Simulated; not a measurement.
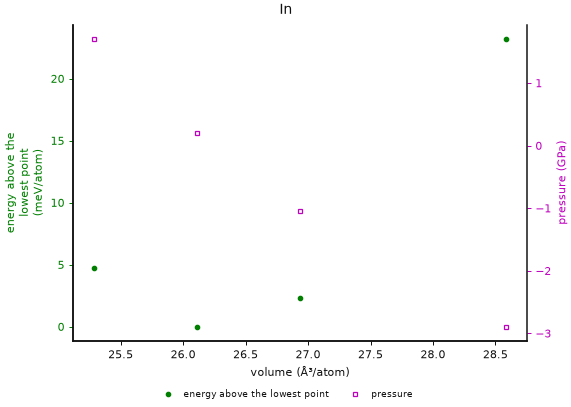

Plotted: energy above the lowest point and pressure against volume for In, space group Fm-3m (No. 225) (one of a set of cubic test structures, which need not be the stable phase).

How it was computed, with a development build: equation of state of a cubic crystal from periodic Kohn-Sham density functional theory without spin, third-order Birch-Murnaghan fit to the free energies; pressure corrected for the finite basis. Level: r2SCAN.

```csv
setting,value
structure type,fcc
atoms in cell,1
space group number,225
lattice centring,face-centred primitive
k mesh,12×12×12
occupation method,Fermi–Dirac
occupation width,0.1 eV
wave cutoff,500 eV
datasets,soft-1 PAW
density tolerance,1e-07 eV
bands,11
density cutoff ratio,4
search for lower states,default
```

The point at volume 27.76 Å³/atom is left out of the plot. What does the calculation give there?

```tsv
volume (Å³/atom)	energy above the lowest point (meV/atom)	pressure (GPa)
27.76	10.4	-2.062
```

Note: cubic model structure, not the ambient form; modest k-mesh, values are not fully converged in k.
